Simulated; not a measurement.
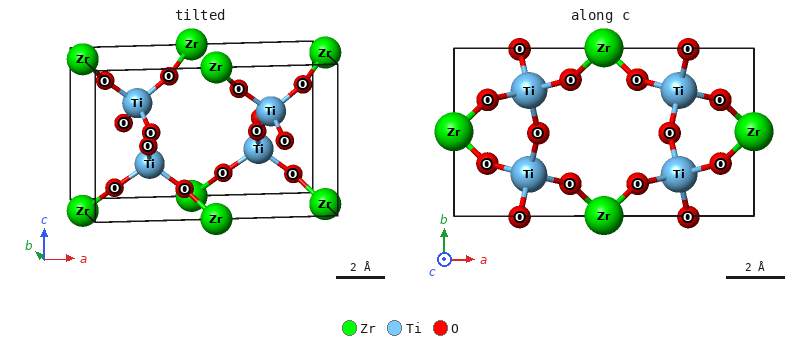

We look at a ball-and-stick model of the crystal slightly off an axis and along the c axis. Lines trace the edges of the conventional unit cell.

ZrTi₂O₆, space group C2 (No. 5), a = 10.402 Å, b = 5.813 Å, c = 6.488 Å, α = 90.00°, β = 90.20°, γ = 90.00°. The cell started as a structure type filled with these elements by a generator (whether the compound takes this form wasn't checked). Earlier steps of the study may have refined or changed the cell and positions. It went into a calculation with the program.

This one geometry was computed with an electronic-structure code (DFT, plane waves, PAW) at three levels of theory: PBE, r2SCAN and PBEsol.

**Which level gives the highest pressure at this volume, and what does that say about its equilibrium volume?**

Highest: PBE (0.0 GPa), which points to the largest equilibrium volume. Lowest, with the smallest volume: PBEsol (-2.3 GPa). Levels within 0.5 GPa of each other can't be told apart.

**How does the band gap change with the level of theory?**

PBEsol: a gap of 3.63 eV, indirect; PBE: a gap of 3.67 eV, indirect; r2SCAN: a gap of 4.13 eV, indirect.

**Collect the results in a table.**

| level | cutoff (eV) | k-mesh of the run's cell | gap (eV) | pressure (GPa) |
| --- | --- | --- | --- | --- |
| PBE | 420 | 6×6×4 | 3.67 | 0.0 |
| r2SCAN | 500 | 6×6×4 | 4.13 | -1.8 |
| PBEsol | 420 | 6×6×4 | 3.63 | -2.3 |

Gaps are taken on the k-mesh, the band path or extra points of each run.

Wall-clock times with 9 atoms in the input: PBEsol single point, 52 s; PBE single point, 58 s; r2SCAN single point, 71 s. They ran on 4 threads of Intel Xeon 6975P-C (Granite Rapids). Launch command: `dft run input.yaml --threads 4 --pin off --max-ram 8192MiB --backend cpu --events-out ev --progress --plain --runs-dir out`. The times give a sense of scale, and aren't a controlled comparison. The hosts were shared, so the times are rough. The program was a development build.
